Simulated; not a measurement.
**Geometry relaxation of CoO (part 4 of 4)**

Continued. System: CoO (P6₃/mmc, 16 atoms in the cell). Method: DFT PBE, scalar-relativistic, plane waves, PAW; cutoff 420 eV, 12×12×3 k-mesh, Gaussian smearing of 0.1 eV, collinear spins. The structure was built on a prototype by a generator; it need not be a known phase. The run did not end well. It belongs to a series of runs on one base structure; here: stacking ABABCBCB.

Geometry of the input (Å; fractional positions):
```
3.0045  0.0000  0.0000
-1.5023  2.6020  0.0000
0.0000  0.0000  19.6145
Co 0.0000  0.0000  0.0000
O  0.6667  0.3333  0.0625
Co 0.3333  0.6667  0.1250
O  0.6667  0.3333  0.1875
Co 0.0000  0.0000  0.2500
O  0.6667  0.3333  0.3125
Co 0.3333  0.6667  0.3750
O  0.0000  0.0000  0.4375
Co 0.6667  0.3333  0.5000
O  0.0000  0.0000  0.5625
Co 0.3333  0.6667  0.6250
O  0.0000  0.0000  0.6875
Co 0.6667  0.3333  0.7500
O  0.0000  0.0000  0.8125
Co 0.3333  0.6667  0.8750
O  0.6667  0.3333  0.9375
```

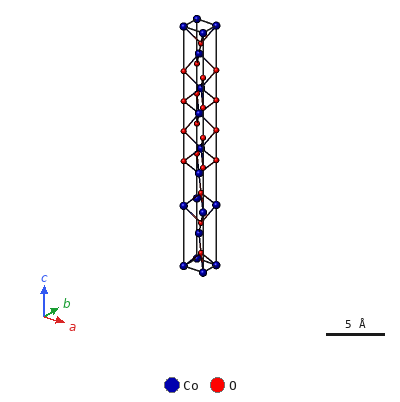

The geometry at step 9 of the log (ball-and-stick view of the cell of the calculation, seen slightly off an axis).

Trajectory as extended XYZ, continued
```
16
Lattice="2.8573 0.0000 0.0000 -1.4287 2.4745 0.0000 0.0000 0.0000 21.5012" Properties=species:S:1:pos:R:3:forces:R:3 step=8 energy=-45536.10646 pressure_GPa=0.23
Co    0.0000    0.0000   -0.0138    0.0000   0.0000  -0.0040
O     1.4287    0.8248    1.3422    0.0000   0.0000   0.0033
Co    0.0000    1.6497    2.6876    0.0000   0.0000   0.0000
O     1.4287    0.8248    4.0331    0.0000   0.0000  -0.0033
Co    0.0000    0.0000    5.3891    0.0000   0.0000   0.0040
O     1.4287    0.8248    6.7285    0.0000   0.0000  -0.0024
Co    0.0000    1.6497    8.0629    0.0000   0.0000   0.0000
O     0.0000    0.0000    9.3973    0.0000   0.0000   0.0024
Co    1.4287    0.8248   10.7367    0.0000   0.0000  -0.0040
O     0.0000    0.0000   12.0928    0.0000   0.0000   0.0033
Co    0.0000    1.6497   13.4382    0.0000   0.0000   0.0000
O     0.0000    0.0000   14.7837    0.0000   0.0000  -0.0033
Co    1.4287    0.8248   16.1397    0.0000   0.0000   0.0040
O     0.0000    0.0000   17.4791    0.0000   0.0000  -0.0024
Co    0.0000    1.6497   18.8135    0.0000   0.0000   0.0000
O     1.4287    0.8248   20.1479    0.0000   0.0000   0.0024
16
Lattice="2.8556 0.0000 0.0000 -1.4278 2.4730 0.0000 0.0000 0.0000 21.5488" Properties=species:S:1:pos:R:3:forces:R:3 step=9 energy=-45536.10619 pressure_GPa=-0.06
Co    0.0000    0.0000   -0.0141    0.0000   0.0000   0.0018
O     1.4278    0.8243    1.3457    0.0000   0.0000   0.0020
Co    0.0000    1.6487    2.6936    0.0000   0.0000   0.0000
O     1.4278    0.8243    4.0415    0.0000   0.0000  -0.0020
Co    0.0000    0.0000    5.4013    0.0000   0.0000  -0.0018
O     1.4278    0.8243    6.7424    0.0000   0.0000   0.0019
Co    0.0000    1.6487    8.0808    0.0000   0.0000   0.0000
O     0.0000    0.0000    9.4193    0.0000   0.0000  -0.0019
Co    1.4278    0.8243   10.7604    0.0000   0.0000   0.0018
O     0.0000    0.0000   12.1201    0.0000   0.0000   0.0020
Co    0.0000    1.6487   13.4680    0.0000   0.0000   0.0000
O     0.0000    0.0000   14.8159    0.0000   0.0000  -0.0020
Co    1.4278    0.8243   16.1757    0.0000   0.0000  -0.0018
O     0.0000    0.0000   17.5168    0.0000   0.0000   0.0019
Co    0.0000    1.6487   18.8552    0.0000   0.0000   0.0000
O     1.4278    0.8243   20.1937    0.0000   0.0000  -0.0019
16
Lattice="2.8553 0.0000 0.0000 -1.4277 2.4728 0.0000 0.0000 0.0000 21.5466" Properties=species:S:1:pos:R:3:forces:R:3 step=10 energy=-45536.10641 pressure_GPa=0.00
Co    0.0000    0.0000   -0.0138    0.0000   0.0000   0.0000
O     1.4277    0.8243    1.3458    0.0000   0.0000   0.0000
Co    0.0000    1.6485    2.6933    0.0000   0.0000   0.0000
O     1.4277    0.8243    4.0408    0.0000   0.0000   0.0000
Co    0.0000    0.0000    5.4005    0.0000   0.0000   0.0000
O     1.4277    0.8243    6.7418    0.0000   0.0000  -0.0002
Co    0.0000    1.6485    8.0800    0.0000   0.0000   0.0000
O     0.0000    0.0000    9.4181    0.0000   0.0000   0.0002
Co    1.4277    0.8243   10.7595    0.0000   0.0000   0.0000
O     0.0000    0.0000   12.1191    0.0000   0.0000   0.0000
Co    0.0000    1.6485   13.4666    0.0000   0.0000   0.0000
O     0.0000    0.0000   14.8142    0.0000   0.0000   0.0000
Co    1.4277    0.8243   16.1738    0.0000   0.0000   0.0000
O     0.0000    0.0000   17.5151    0.0000   0.0000  -0.0002
Co    0.0000    1.6485   18.8533    0.0000   0.0000   0.0000
O     1.4277    0.8243   20.1915    0.0000   0.0000   0.0002
```

Timing: the PBE cell relaxation behind this (16 atoms in its input) was stopped at its time limit after 11 min of wall time on 2 threads of Arm Neoverse V2, with a peak memory of 1.2 GiB. The command was `dft run input.yaml --threads 2 --pin off --max-ram 5120MiB --backend cpu --events-out ev --progress --plain --runs-dir out`. The host was shared, so the time is rough. The program was a development build.
